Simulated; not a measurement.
# Field-gradient calculation, with input and output: LiGaSi2O6 (part 2 of 2)

LiGaSi2O6 (C2/c, 40 atoms in the cell); DFT, PBE, plane-wave PAW, default files, scalar-relativistic, no spin polarisation; cutoff 420 eV, 3×3×3 k-mesh, fixed occupations. It belongs to a series of runs on one base structure; here: core holes.

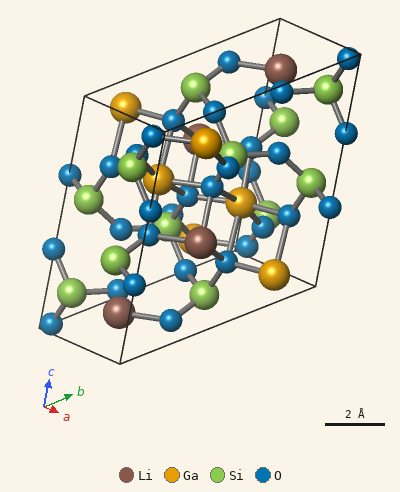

Fig. 1: The structure (ball-and-stick view of the cell of the calculation, seen slightly off an axis).

Output, continued
```
--- PAW observables at the nuclei: V_zz in 10²¹ V/m², potentials from the cell's mean, atoms counted from 1 ---
  atom   1  Li V_zz =    -0.241138   η = 0.2420   by run symmetry: allowed   C_q = +0.2338 MHz
            electrostatic potential = -170.857508 V   contact ρ = 94.515784 e/Å³
  atom   2  Li V_zz =    -0.241138   η = 0.2420   by run symmetry: allowed   C_q = +0.2338 MHz
            electrostatic potential = -170.857508 V   contact ρ = 94.515784 e/Å³
  atom   3  Li V_zz =    -0.241138   η = 0.2420   by run symmetry: allowed   C_q = +0.2338 MHz
            electrostatic potential = -170.857508 V   contact ρ = 94.515784 e/Å³
  atom   4  Li V_zz =    -0.241138   η = 0.2420   by run symmetry: allowed   C_q = +0.2338 MHz
            electrostatic potential = -170.857508 V   contact ρ = 94.515784 e/Å³
  atom   5  Ga V_zz =    -5.328694   η = 0.4567   by run symmetry: allowed   C_q = -13.7867 MHz
            electrostatic potential = -4130.174411 V   contact ρ = 187379.089816 e/Å³
  atom   6  Ga V_zz =    -5.328694   η = 0.4567   by run symmetry: allowed   C_q = -13.7867 MHz
            electrostatic potential = -4130.174411 V   contact ρ = 187379.089816 e/Å³
  atom   7  Ga V_zz =    -5.328694   η = 0.4567   by run symmetry: allowed   C_q = -13.7867 MHz
            electrostatic potential = -4130.174411 V   contact ρ = 187379.089816 e/Å³
  atom   8  Ga V_zz =    -5.328694   η = 0.4567   by run symmetry: allowed   C_q = -13.7867 MHz
            electrostatic potential = -4130.174411 V   contact ρ = 187379.089816 e/Å³
  atom   9  Si V_zz =    -2.224925   η = 0.3149   by run symmetry: allowed
            electrostatic potential = -1358.247144 V   contact ρ = 12802.343403 e/Å³
  atom  10  Si V_zz =    -2.224925   η = 0.3149   by run symmetry: allowed
            electrostatic potential = -1358.247144 V   contact ρ = 12802.343403 e/Å³
  atom  11  Si V_zz =    -2.224925   η = 0.3149   by run symmetry: allowed
            electrostatic potential = -1358.247144 V   contact ρ = 12802.343403 e/Å³
  atom  12  Si V_zz =    -2.224925   η = 0.3149   by run symmetry: allowed
            electrostatic potential = -1358.247144 V   contact ρ = 12802.343403 e/Å³
  atom  13  Si V_zz =    -2.224925   η = 0.3149   by run symmetry: allowed
            electrostatic potential = -1358.247144 V   contact ρ = 12802.343403 e/Å³
  atom  14  Si V_zz =    -2.224925   η = 0.3149   by run symmetry: allowed
            electrostatic potential = -1358.247144 V   contact ρ = 12802.343403 e/Å³
  atom  15  Si V_zz =    -2.224925   η = 0.3149   by run symmetry: allowed
            electrostatic potential = -1358.247144 V   contact ρ = 12802.343403 e/Å³
  atom  16  Si V_zz =    -2.224925   η = 0.3149   by run symmetry: allowed
            electrostatic potential = -1358.247144 V   contact ρ = 12802.343403 e/Å³
  atom  17  O  V_zz =    -6.399066   η = 0.6932   by run symmetry: allowed   C_q = +3.9580 MHz
            electrostatic potential = -622.085246 V   contact ρ = 2155.538877 e/Å³
  atom  18  O  V_zz =    -6.399066   η = 0.6932   by run symmetry: allowed   C_q = +3.9580 MHz
            electrostatic potential = -622.085246 V   contact ρ = 2155.538877 e/Å³
  atom  19  O  V_zz =    -6.399066   η = 0.6932   by run symmetry: allowed   C_q = +3.9580 MHz
            electrostatic potential = -622.085246 V   contact ρ = 2155.538877 e/Å³
  atom  20  O  V_zz =    -6.399066   η = 0.6932   by run symmetry: allowed   C_q = +3.9580 MHz
            electrostatic potential = -622.085246 V   contact ρ = 2155.538877 e/Å³
  atom  21  O  V_zz =    -6.399066   η = 0.6932   by run symmetry: allowed   C_q = +3.9580 MHz
            electrostatic potential = -622.085246 V   contact ρ = 2155.538877 e/Å³
  atom  22  O  V_zz =    -6.399066   η = 0.6932   by run symmetry: allowed   C_q = +3.9580 MHz
            electrostatic potential = -622.085246 V   contact ρ = 2155.538877 e/Å³
  atom  23  O  V_zz =    -6.399066   η = 0.6932   by run symmetry: allowed   C_q = +3.9580 MHz
            electrostatic potential = -622.085246 V   contact ρ = 2155.538877 e/Å³
  atom  24  O  V_zz =    -6.399066   η = 0.6932   by run symmetry: allowed   C_q = +3.9580 MHz
            electrostatic potential = -622.085246 V   contact ρ = 2155.538877 e/Å³
  atom  25  O  V_zz =    +7.957575   η = 0.3002   by run symmetry: allowed   C_q = -4.9219 MHz
            electrostatic potential = -622.755372 V   contact ρ = 2155.137338 e/Å³
  atom  26  O  V_zz =    +7.957575   η = 0.3002   by run symmetry: allowed   C_q = -4.9219 MHz
            electrostatic potential = -622.755372 V   contact ρ = 2155.137338 e/Å³
  atom  27  O  V_zz =    +7.957575   η = 0.3002   by run symmetry: allowed   C_q = -4.9219 MHz
            electrostatic potential = -622.755372 V   contact ρ = 2155.137338 e/Å³
  atom  28  O  V_zz =    +7.957575   η = 0.3002   by run symmetry: allowed   C_q = -4.9219 MHz
            electrostatic potential = -622.755372 V   contact ρ = 2155.137338 e/Å³
  atom  29  O  V_zz =    +7.957575   η = 0.3002   by run symmetry: allowed   C_q = -4.9219 MHz
            electrostatic potential = -622.755372 V   contact ρ = 2155.137338 e/Å³
  atom  30  O  V_zz =    +7.957575   η = 0.3002   by run symmetry: allowed   C_q = -4.9219 MHz
            electrostatic potential = -622.755372 V   contact ρ = 2155.137338 e/Å³
  atom  31  O  V_zz =    +7.957575   η = 0.3002   by run symmetry: allowed   C_q = -4.9219 MHz
            electrostatic potential = -622.755372 V   contact ρ = 2155.137338 e/Å³
  atom  32  O  V_zz =    +7.957575   η = 0.3002   by run symmetry: allowed   C_q = -4.9219 MHz
            electrostatic potential = -622.755372 V   contact ρ = 2155.137338 e/Å³
  atom  33  O  V_zz =    +8.175003   η = 0.3396   by run symmetry: allowed   C_q = -5.0564 MHz
            electrostatic potential = -622.298378 V   contact ρ = 2154.284936 e/Å³
  atom  34  O  V_zz =    +8.175003   η = 0.3396   by run symmetry: allowed   C_q = -5.0564 MHz
            electrostatic potential = -622.298378 V   contact ρ = 2154.284936 e/Å³
  atom  35  O  V_zz =    +8.175003   η = 0.3396   by run symmetry: allowed   C_q = -5.0564 MHz
            electrostatic potential = -622.298378 V   contact ρ = 2154.284936 e/Å³
  atom  36  O  V_zz =    +8.175003   η = 0.3396   by run symmetry: allowed   C_q = -5.0564 MHz
            electrostatic potential = -622.298378 V   contact ρ = 2154.284936 e/Å³
  atom  37  O  V_zz =    +8.175003   η = 0.3396   by run symmetry: allowed   C_q = -5.0564 MHz
            electrostatic potential = -622.298378 V   contact ρ = 2154.284936 e/Å³
  atom  38  O  V_zz =    +8.175003   η = 0.3396   by run symmetry: allowed   C_q = -5.0564 MHz
            electrostatic potential = -622.298378 V   contact ρ = 2154.284936 e/Å³
  atom  39  O  V_zz =    +8.175003   η = 0.3396   by run symmetry: allowed   C_q = -5.0564 MHz
            electrostatic potential = -622.298378 V   contact ρ = 2154.284936 e/Å³
  atom  40  O  V_zz =    +8.175003   η = 0.3396   by run symmetry: allowed   C_q = -5.0564 MHz
            electrostatic potential = -622.298378 V   contact ρ = 2154.284936 e/Å³
--- Band table (eV; the first three rows and the last of 10) ---
  k-point 0: bands = ["-36.9441", "-36.9440", "-36.9440", "-36.9440", "-13.9586", "-13.4359", "-13.1525", "-13.1525", "-13.0567", "-13.0567", "-12.3933", "-12.1700", "-12.0931", "-12.0660", "-12.0660", "-12.0634", "-12.0172", "-11.7989", "-11.7989", "-11.7135", "-11.5567", "-11.5236", "-11.5236", "-11.4649", "-11.2916", "-11.2651", "-11.2639", "-11.2639", "-7.0646", "-7.0304", "-7.0304", "-7.0278", "-7.0214", "-7.0136", "-7.0136", "-6.9866", "-6.9866", "-6.9797", "-6.9545", "-6.9543", "-6.9508", "-6.9470", "-6.9372", "-6.9372", "-6.8977", "-6.8002", "-6.7237", "-6.7237", "-2.4432", "-2.4223", "-1.7007", "-1.5202", "-1.5202", "-1.2672", "-1.2672", "-0.6921", "-0.2940", "-0.2940", "0.1176", "0.1176", "0.1376", "0.1626", "0.4647", "0.6316", "1.0965", "1.0987", "1.3114", "1.3429", "1.3429", "1.4480", "1.4480", "1.6132", "1.8347", "1.8347", "1.8932", "2.1154", "2.3673", "2.5826", "2.6210", "2.6210", "2.6819", "2.6819", "3.0520", "3.0731", "3.0731", "3.1138", "3.1526", "3.3238", "3.6549", "3.6785", "3.7105", "3.7207", "3.7207", "3.9164", "4.0524", "4.1334", "4.1334", "4.1980", "4.2560", "4.2560", "4.2676", "4.3850", "4.3850", "4.5489", "4.5489", "4.5816", "4.6001", "4.6564", "4.6690", "4.6841", "4.6841", "4.9181", "4.9181", "4.9625", "4.9897", "5.0540", "5.0710", "5.0710", "5.1485", "5.2787", "9.9424", "12.0105", "12.0105", "12.5377", "13.4133", "13.4133", "13.6257", "13.9199", "13.9199", "14.1537", "14.3147", "14.8222", "14.8430", "14.8430", "14.8944", "15.1435", "15.1562", "15.3561", "15.4309", "15.4695", "15.4695", "15.4976", "15.8984", "16.0657", "16.0657", "16.0687", "16.5143", "16.6887", "16.7560", "16.7560", "16.9341", "17.0277", "17.0277", "17.2795", "17.4340", "17.4575", "17.4716", "17.4716", "17.5331", "17.7808"]
  k-point 1: bands = ["-36.9441", "-36.9440", "-36.9440", "-36.9440", "-13.8533", "-13.5591", "-13.4082", "-13.2967", "-12.7733", "-12.6718", "-12.4076", "-12.3286", "-12.3266", "-12.1864", "-11.9794", "-11.9660", "-11.8731", "-11.8068", "-11.7811", "-11.7377", "-11.6008", "-11.5904", "-11.4228", "-11.4195", "-11.3291", "-11.3271", "-11.2572", "-11.2486", "-7.0493", "-7.0359", "-7.0305", "-7.0241", "-7.0169", "-7.0167", "-7.0121", "-7.0064", "-6.9850", "-6.9769", "-6.9647", "-6.9635", "-6.9461", "-6.9442", "-6.9328", "-6.9314", "-6.8575", "-6.7790", "-6.7768", "-6.7350", "-2.2694", "-2.2587", "-1.8750", "-1.8037", "-1.6172", "-1.4794", "-0.7050", "-0.6518", "-0.5421", "-0.1525", "0.0928", "0.1596", "0.2141", "0.2252", "0.4005", "0.4280", "0.8508", "0.9975", "1.2198", "1.3499", "1.3602", "1.3771", "1.7727", "1.8440", "1.8965", "1.9976", "2.0497", "2.1319", "2.1911", "2.4426", "2.4638", "2.5014", "2.6603", "2.7429", "2.9719", "3.0315", "3.0553", "3.3254", "3.4189", "3.5309", "3.5800", "3.6182", "3.7380", "3.7487", "3.8838", "3.9721", "3.9729", "4.0418", "4.0510", "4.0550", "4.1718", "4.2274", "4.2364", "4.3579", "4.4111", "4.5146", "4.5393", "4.5856", "4.6015", "4.6910", "4.7125", "4.7205", "4.7721", "4.7937", "4.8971", "4.9657", "4.9710", "4.9907", "4.9961", "5.1221", "5.1914", "5.2183", "10.4365", "11.4183", "12.1416", "12.3636", "13.0935", "13.3567", "13.5938", "13.9846", "14.1764", "14.3595", "14.5898", "14.7304", "14.9311", "14.9671", "15.0718", "15.1180", "15.1682", "15.2848", "15.4552", "15.5478", "15.6834", "15.7331", "15.8446", "15.9193", "15.9619", "16.1568", "16.2362", "16.4968", "16.5860", "16.6464", "16.8561", "16.9460", "17.1173", "17.1803", "17.2009", "17.2693", "17.3722", "17.4788", "17.4825", "17.5725"]
  k-point 2: bands = ["-36.9441", "-36.9440", "-36.9440", "-36.9440", "-13.8233", "-13.4846", "-13.4210", "-13.3334", "-12.8096", "-12.7053", "-12.4585", "-12.3846", "-12.3175", "-12.2706", "-11.9597", "-11.9117", "-11.8990", "-11.8740", "-11.7467", "-11.7214", "-11.4894", "-11.4839", "-11.4323", "-11.4069", "-11.3306", "-11.3102", "-11.2852", "-11.2727", "-7.0502", "-7.0407", "-7.0299", "-7.0255", "-7.0194", "-7.0139", "-7.0048", "-6.9974", "-6.9795", "-6.9719", "-6.9693", "-6.9530", "-6.9434", "-6.9406", "-6.9321", "-6.9314", "-6.8807", "-6.8003", "-6.7612", "-6.7171", "-2.4370", "-2.2933", "-2.0833", "-2.0048", "-1.5047", "-1.1461", "-0.7956", "-0.6707", "-0.3393", "-0.2196", "-0.0679", "0.1720", "0.2714", "0.3827", "0.4178", "0.7073", "0.9054", "0.9838", "1.2688", "1.3010", "1.3359", "1.5901", "1.6712", "1.7407", "1.7800", "1.8461", "2.0869", "2.0916", "2.4010", "2.4588", "2.5536", "2.5652", "2.7086", "2.9391", "2.9399", "3.0261", "3.0533", "3.1572", "3.3170", "3.4332", "3.4588", "3.6299", "3.6774", "3.7579", "3.7870", "3.8556", "3.8897", "3.9198", "4.0013", "4.0311", "4.1065", "4.2013", "4.2785", "4.3250", "4.3946", "4.4135", "4.5035", "4.5042", "4.6386", "4.6713", "4.6789", "4.7384", "4.7970", "4.8731", "4.9387", "5.0404", "5.0501", "5.0888", "5.1180", "5.1776", "5.1950", "5.2940", "10.6172", "11.6388", "12.1337", "12.3955", "13.3293", "13.3493", "13.6524", "14.0770", "14.0981", "14.3439", "14.5515", "14.6427", "14.6687", "14.7253", "14.8751", "14.8919", "15.0288", "15.1048", "15.4557", "15.5311", "15.5359", "15.7938", "16.0614", "16.1903", "16.1939", "16.2495", "16.3963", "16.4813", "16.5226", "16.7433", "16.8463", "16.8532", "17.0793", "17.1205", "17.1789", "17.4328", "17.4340", "17.4838", "17.5195", "17.6710"]
  k-point 9: bands = ["-36.9440", "-36.9440", "-36.9440", "-36.9440", "-13.6973", "-13.5170", "-13.4701", "-13.3802", "-12.8725", "-12.6461", "-12.5265", "-12.3992", "-12.3313", "-12.2155", "-11.9632", "-11.9567", "-11.9307", "-11.8532", "-11.7802", "-11.7265", "-11.4103", "-11.3972", "-11.3933", "-11.3682", "-11.3529", "-11.3465", "-11.2963", "-11.2841", "-7.0424", "-7.0407", "-7.0296", "-7.0229", "-7.0228", "-7.0169", "-7.0016", "-6.9964", "-6.9780", "-6.9675", "-6.9651", "-6.9510", "-6.9371", "-6.9364", "-6.9315", "-6.9217", "-6.8798", "-6.8559", "-6.7401", "-6.7074", "-2.5772", "-2.4162", "-2.2897", "-1.8761", "-1.3389", "-1.0717", "-0.7770", "-0.7119", "-0.2427", "-0.0646", "-0.0141", "0.0970", "0.3759", "0.3776", "0.4854", "0.7197", "0.8377", "1.0441", "1.0912", "1.1844", "1.1847", "1.4984", "1.6986", "1.7216", "1.8144", "2.1323", "2.1887", "2.2094", "2.2255", "2.3674", "2.4197", "2.7160", "2.7970", "2.9478", "2.9545", "3.0522", "3.0856", "3.2442", "3.2988", "3.3976", "3.4161", "3.4464", "3.6652", "3.6678", "3.7888", "3.7930", "3.8475", "3.9321", "3.9486", "4.0207", "4.1172", "4.1450", "4.2621", "4.2824", "4.3754", "4.3912", "4.4480", "4.5272", "4.5652", "4.6575", "4.7819", "4.7940", "4.8707", "4.8916", "4.9486", "5.0335", "5.0626", "5.1226", "5.1575", "5.1828", "5.2187", "5.3580", "11.3614", "11.4779", "11.9212", "12.1134", "13.0126", "13.4155", "13.7876", "13.8801", "14.1774", "14.3435", "14.4597", "14.4642", "14.6977", "14.7067", "15.0000", "15.0631", "15.2431", "15.2662", "15.4688", "15.7125", "15.8404", "15.8652", "15.9879", "16.0606", "16.0662", "16.2689", "16.3426", "16.4350", "16.4669", "16.6657", "16.7087", "16.9834", "17.0381", "17.0497", "17.1061", "17.2475", "17.3555", "17.4291", "17.6247", "17.6929"]
--- Core levels from the valence top (as output.core_levels.counted_from types it; a hole's nearest image at 7.2 Å) ---
  the holes have spin, beside a run without
  atom         alike  shell      binding/eV   shift/eV difference/eV images/eV   SCF
  Ga 4             4     2p        1120.334     +0.000      1114.094    +0.887    12
  Si 8             8     2p          99.542     +0.000        93.248    +0.887    12
  O 16             8     1s         528.333     +0.000       522.065    +0.887    12
  O 24             8     1s         527.813     -0.520       521.536    +0.887    12
  O 32             8     1s         528.651     +0.318       522.357    +0.887    12
  the dataset of Ga with a 2p hole: scattering error 0.006 eV; free atom: scalar-relativistic, large and small components
  the two lines of Ga's 2p: 2p1/2 +18.051 eV and 2p3/2 -9.026 eV off its levels, 1 : 2 in strength
  the dataset of Si with a 2p hole: scattering error 0.000 eV (0.000 eV in the local channel); free atom: scalar-relativistic, large and small components
  the two lines of Si's 2p: 2p1/2 +0.408 eV and 2p3/2 -0.204 eV off its levels, 1 : 2 in strength
  the dataset of O with a 1s hole: scattering error 0.001 eV (0.001 eV in the local channel); free atom: scalar-relativistic, large and small components
  Ga 4 2p: no_plateau
  O 32 1s: no_plateau
  the highest filled level without a hole stands at 5.4234 eV, at the point (0.3333, -0.3333, 0.0000)
  Ga 4 2p: the alignment adds -0.0707 eV (standard deviation 0.0476 over 18 far atoms)
  Si 8 2p: the alignment adds -0.0161 eV (standard deviation 0.0802 over 22 far atoms)
  O 16 1s: the alignment adds -0.0427 eV (standard deviation 0.0411 over 20 far atoms)
  O 24 1s: the alignment adds -0.0334 eV (standard deviation 0.0611 over 19 far atoms)
  O 32 1s: the alignment adds -0.0171 eV (standard deviation 0.0545 over 20 far atoms)
  a level is its difference with the images' term at an eps_inf of [[3.121, 0, -0.007], [0, 3.121, 0], [-0.007, 0, 3.094]], the alignment and the highest filled level
```

The run behind this (40 atoms in its input) needed 3.7 min on 4 threads of Intel Xeon 6975P-C (Granite Rapids). Launch command: `dft run input.yaml --threads 4 --pin off --max-ram 8192MiB --backend cpu --events-out ev --progress --plain --runs-dir out`. The host was shared, so the time is rough. The program was a development build.
